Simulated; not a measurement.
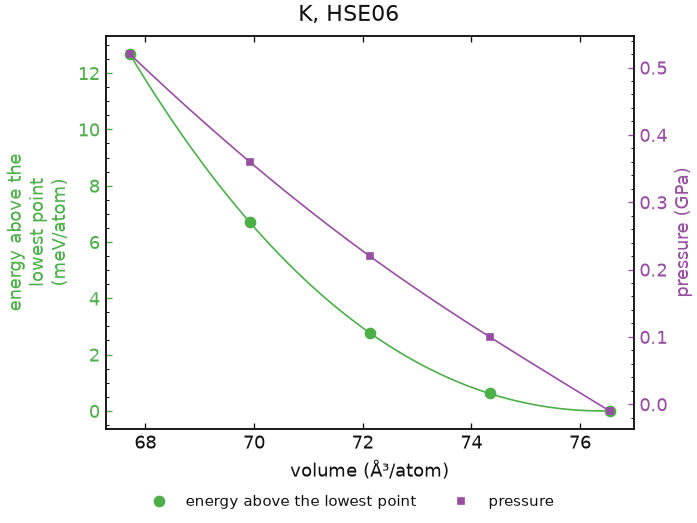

How it was computed, with a development build: equation of state of a cubic crystal from periodic Kohn-Sham density functional theory without spin, third-order Birch-Murnaghan fit to the free energies; pressure corrected for the finite basis. Level: HSE06.

| setting | value |
| --- | --- |
| structure type | bcc |
| atoms in cell | 1 |
| space group number | 229 |
| lattice centring | body-centred primitive |
| k mesh | 6×6×6 |
| occupation method | Fermi–Dirac |
| occupation width | 0.1 eV |
| wave cutoff | 390 eV |
| datasets | hand-made PAW |
| density tolerance | 1e-10 eV |
| bands | 9 |
| density cutoff ratio | 4 |
| search for lower states | default |
| exchange singularity | regularized |

Figure. Energy above the lowest point and pressure against volume for K, space group Im-3m (No. 229) (one of a set of cubic test structures, which need not be the stable phase).

A third-order Birch–Murnaghan fit gives V0 = 76.40 Å³/atom, B0 = 3.39 GPa and B′ = 3.8. The energy above the lowest point falls from 12.7 meV/atom at volume 67.71 Å³/atom to 0.0 meV/atom at 76.54 Å³/atom. The pressure falls from 0.52 GPa at volume 67.71 Å³/atom to −0.01 GPa at 76.54 Å³/atom, and changes sign near 76.3 Å³/atom.

Keep in mind: modest k-mesh, values are not fully converged in k.
